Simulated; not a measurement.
## Electronic structure of BeH₂ in real space

```xyz
9
Lattice="2.3235 0.0000 0.0000 -1.1618 2.0122 0.0000 0.0000 0.0000 15.2565" Properties=species:S:1:pos:R:3 pbc="T T T"
Be    0.0000    1.3415    2.5428
Be    0.0000    0.0000    7.6283
Be    1.1618    0.6707   12.7137
H     1.1618    0.6707    3.4143
H     0.0000    1.3415    8.4997
H     0.0000    0.0000   13.5852
H     0.0000    0.0000    1.6714
H     1.1618    0.6707    6.7568
H     0.0000    1.3415   11.8423
```

Space group R-3m; a generated structure, not necessarily the stable one.

Level of theory: DFT PBE, scalar-relativistic, plane waves, PAW.

In a PAW calculation such maps are meaningful between the atoms, not at the nuclei.

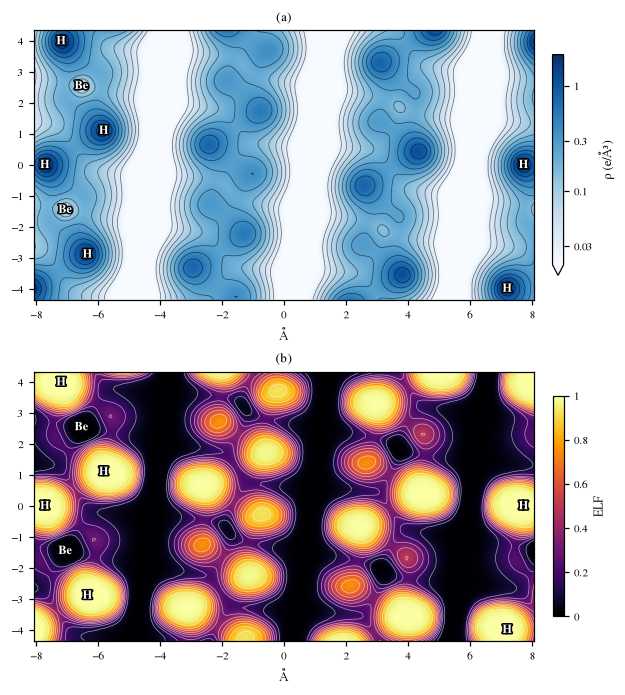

Figure 1. (a) valence pseudo-density; (b) electron localisation function on the (111) plane of the conventional cell.

What do the fields say about this system?

Answer. Atoms in the plane: Be and H. Atoms just off the plane (Be, 0.3 Å away and H, 0.3 Å away) can leave unmarked features too. Be–H (1.60 Å): the density is about 0.36 e/Å³ at the midpoint; the ELF climbs to about 1 towards the hydrogen. Between the atoms the lowest density in this plane is 0.004 e/Å³.

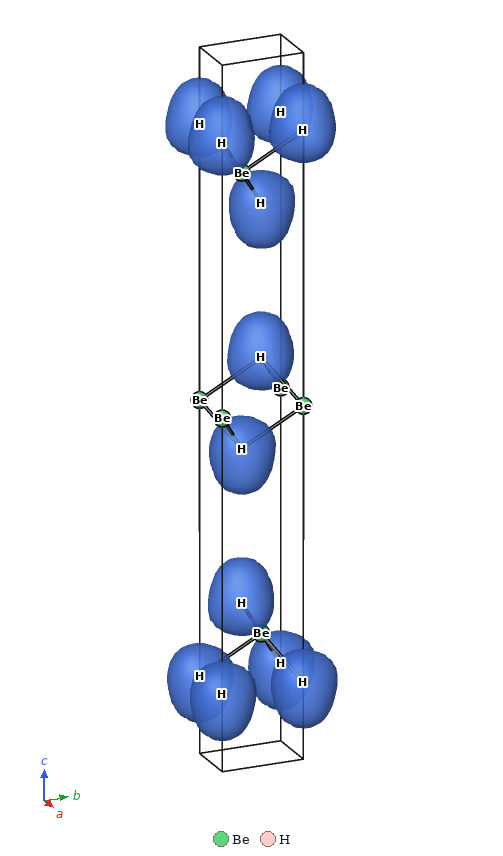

Figure 2. Isosurface of the ELF at 0.85 (blue), seen slightly off an axis. Core shells and regions of very low density are left out. Sticks mark near contacts.

Identify the bonds, lone pairs and shells in this picture.

Answer. The ELF exceeds this value in six regions around hydrogen nuclei, counted in one cell of 9 atoms. Regions shared between cells count once.

Does the calculation give a band gap?

Answer. It is gapped, with a Kohn–Sham gap of 4.6 eV at the computed k-points, an upper bound to the gap of this method.

The PBE cell relaxation behind this (3 atoms in its input) took 3 s of wall time on one thread of Intel Xeon 6975P-C (Granite Rapids), with a peak memory of 0.38 GiB. Launch command: `dft run input.yaml --threads 1 --pin off --max-ram 2560MiB --backend cpu --events-out ev --progress --plain --runs-dir out`. The host was shared with other jobs. The program was a development build.
